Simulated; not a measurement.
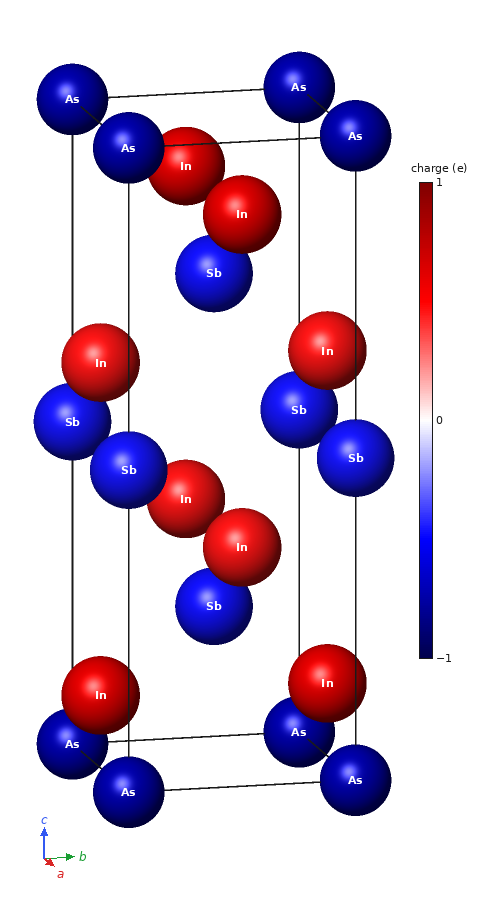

Shown here is a spheres-only view of the crystal, taken slightly off an axis. Thin lines show the simulation cell, with boundary atoms drawn in all their periodic places. The atoms of this In$_{4}$Sb$_{3}$As cell are coloured by their Bader charge.

Method used: DFT PBE, scalar-relativistic, plane waves, PAW. It ran with a 420 eV plane-wave basis, Brillouin-zone sampling on an 8×8×4 mesh, Gaussian smearing of 0.1 eV, no spin polarisation.

Question: What do the colours say about charge transfer?

Answer: Most positive: In; most negative: As. Charges: about In +0.5 to +0.6 e; Sb -0.5 e; As -0.7 e.

The cell started as a structure type filled with these elements by a generator (whether the compound takes this form wasn't checked). Earlier steps of the study may have refined or changed the cell and positions. A calculation with the program used it as input.

Timing: the PBE single point behind this (8 atoms in its input) took 7.7 min of wall time on one thread of Arm Neoverse V2, with a peak memory of 1.6 GiB. The host was shared, so the time is rough. The program was a development build.
